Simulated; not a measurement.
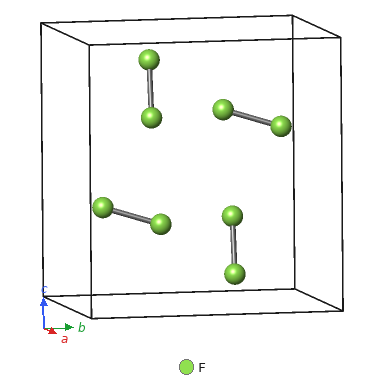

System: F, space group P-1 (No. 2). The picture shows the conventional cell.

Structure:
```
CELL_PARAMETERS angstrom
3.54032 0.00000 0.00000
-0.26386 6.31842 0.00000
-0.17254 -0.17725 6.46709
ATOMIC_POSITIONS crystal
F 0.39536 0.16462 0.35246
F 0.94638 0.76473 0.26809
F 0.89725 0.25721 0.93034
F 0.43084 0.63903 0.70010
F 0.56916 0.36097 0.29990
F 0.10275 0.74279 0.06966
F 0.05362 0.23527 0.73191
F 0.60464 0.83538 0.64754
```

Calculation: third-order Birch-Murnaghan fit to density functional energies at scaled volumes of the given relaxed cell, shape and atoms relaxed at each volume; energies count from the fitted minimum; plane waves with PAW datasets, Γ-centred k mesh. Level: PBE with D3(BJ), no spin polarisation.

wave cutoff 420 eV; k mesh 6×4×4; occupations Gaussian; smearing width 0.02 eV.

What does the calculation give for the energy above the minimum against volume? The volume takes the values 15.913, 16.456, 16.998, 17.541, 18.083, 18.625, 19.168, 19.891 Å³/atom.

A third-order Birch–Murnaghan fit gives V0 = 18.14 Å³/atom, B0 = 3.22 GPa and B′ = 4.5. The energy above the minimum is 3.5 meV/atom at volume 15.913 Å³/atom and 1.4 meV/atom at 19.891 Å³/atom; the lowest computed point is at volume 18.083 Å³/atom (0.0 meV/atom).

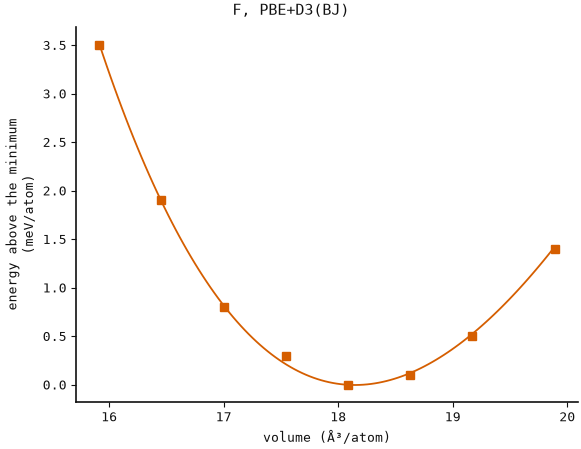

Wall time of the runs with 8 atoms in the input, where recorded: PBE+D3(BJ) cell relaxation, 6.3 s; PBE+D3(BJ) fixed-volume relaxation (7 runs), 23 to 60 s each. They ran on 4 threads of Arm Neoverse V2. Launch command: `dft run input.yaml --threads 4 --pin off --max-ram 8192MiB --backend cpu --events-out ev --progress --plain --runs-dir out`. This isn't a like-for-like benchmark. The hosts were shared with other jobs. The program was a development build.
